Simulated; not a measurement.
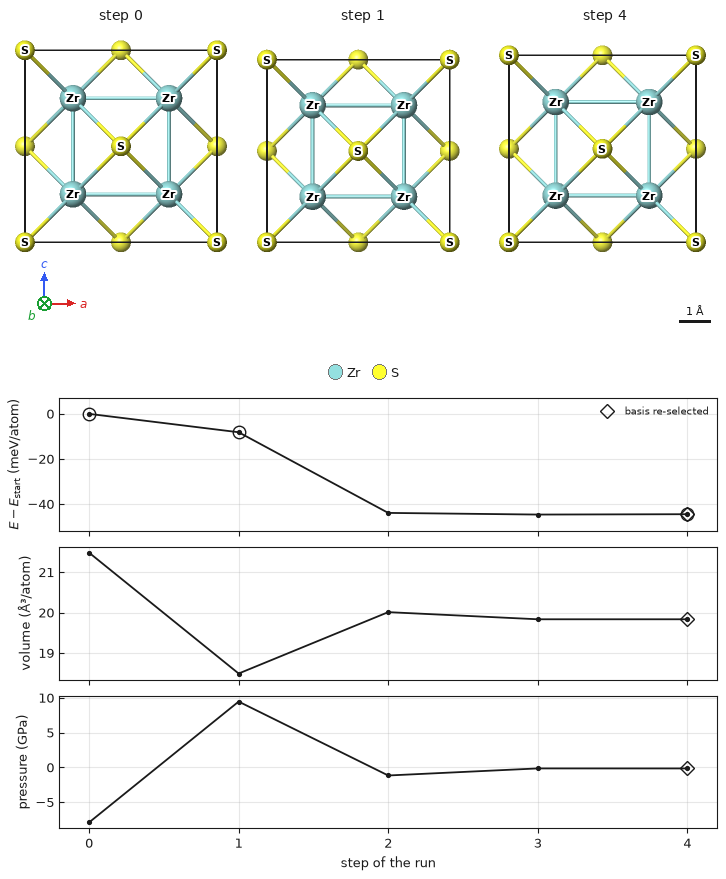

Frames of a relaxation of solid Zr₂S (a generated structure, set up in Fm-3m) (coarse preliminary run), marked on the history of the run. A ball-and-stick model of the conventional cell (4 times the calculation's cell), seen along the b axis. Lengths and directions refer to the drawn axes.

The calculation used DFT PBE, scalar-relativistic, plane waves, PAW.

The input:
```yaml
crystal:
  lattice:
    - [0.0, 3.18234727, 3.18234727]
    - [3.18234727, 0.0, 3.18234727]
    - [3.18234727, 3.18234727, 0.0]
  atoms:
    - { symbol: Zr, position: [0.25, 0.25, 0.25] }
    - { symbol: Zr, position: [0.75, 0.75, 0.75] }
    - { symbol: S, position: [0.0, 0.0, 0.0] }
basis:
  ecutwfc: 420
kpoints:
  mp_grid: { grid: [6, 6, 6] }
hamiltonian:
  xc: pbe
scf:
  occupations: { method: gaussian, width: 0.1 }
  lower_state_search: "off"
output:
  forces: true
  stress: true
  eigenvalues: true
relax:
  adjacent_minimum: "off"
  f_tol: 0.04
  max_steps: 70
  cell: { stress_tol: 0.4 }
```

Command:
```bash
dft run input.yaml --threads 1 --pin off --max-ram 2560MiB --backend cpu --events-out ev --progress --plain --runs-dir out
```

> What happens along the run?

The atoms keep their places relative to the cell (all moves are under 0.005 Å). The drawn cell changes as follows: a = b = c 6.365 → 6.198 Å (−2.6 %); the volume changes by −7.7 %. Near-neighbour distances that change, for instance: Zr1–Zr2 3.182 → 3.099 Å, Zr1–S3 2.756 → 2.684 Å. The space group stays Fm-3m (No. 225). Over 3 accepted moves (4 points after the start) the energy falls by 44.5 meV per atom. All forces vanish by symmetry, so only the cell relaxes. Pressure: −7.90 GPa at the start and −0.14 GPa at the end. At 1 point the geometry stayed and the basis and grid were re-selected for the new cell (energy shift of 0.2 meV per atom at most each time). The run took 7.2 s on 1 thread of Arm Neoverse V2, with other jobs on the host, peak memory 0.33 GiB. Energy changes below include the shifts from bases selected anew. From step 0 to 1: volume −13.9 %, energy −8.1 meV per atom. From step 1 to 4: volume +7.3 %, energy −36.3 meV per atom.
